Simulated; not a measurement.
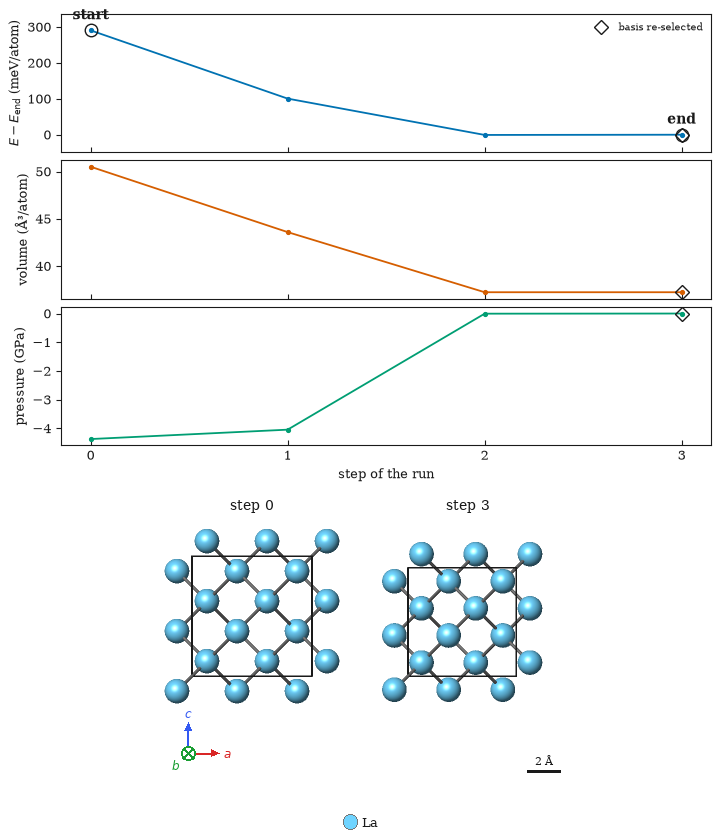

First and last geometry of a relaxation of a crystal of La (a generated structure, set up in Fd-3m), with the history of the run. A ball-and-stick model of the conventional cell (4 times the calculation's cell), seen along the b axis. Lengths and directions refer to the drawn axes.

Phase: diamond.

Method: DFT, PBE, plane waves (420 eV) with PAW, scalar-relativistic. Settings: plane-wave cutoff 420 eV; k-point mesh 8 × 8 × 8; occupations fermi dirac; smearing width 0.05 eV; collinear spin; cell and atoms relaxed; force threshold 0.01 eV/Å; at most 60 steps.

> Read the history and describe the run.

It converged. The atoms keep their places relative to the cell (all moves are under 0.005 Å). The drawn cell changes as follows: a = b = c 7.393 → 6.679 Å (−9.7 %); the volume changes by −26.3 %. Near-neighbour distances that change, for instance: La–La 3.201 → 2.892 Å. The space group stays Fd-3m (No. 227). Over 2 accepted moves (3 points after the start) the energy falls by 291 meV per atom. All forces vanish by symmetry, so only the cell relaxes. The pressure goes from −4.37 to 0.00 GPa. At 1 point the geometry stayed and the basis and grid were re-selected for the new cell (energy shift of 0.6 meV per atom at most each time). The program noted that the starting moments weren't kept.

Run time: a run of the PBE relaxation behind this (2 atoms in its input) took 21 s on 2 threads of Arm Neoverse V1, with a peak memory of 0.41 GiB. Launch command: `dft run input.yaml --threads 2 --pin off --max-ram 6144MiB --backend cpu --events-out ev --progress --plain --runs-dir out`. The host was shared, and the program was a development build.
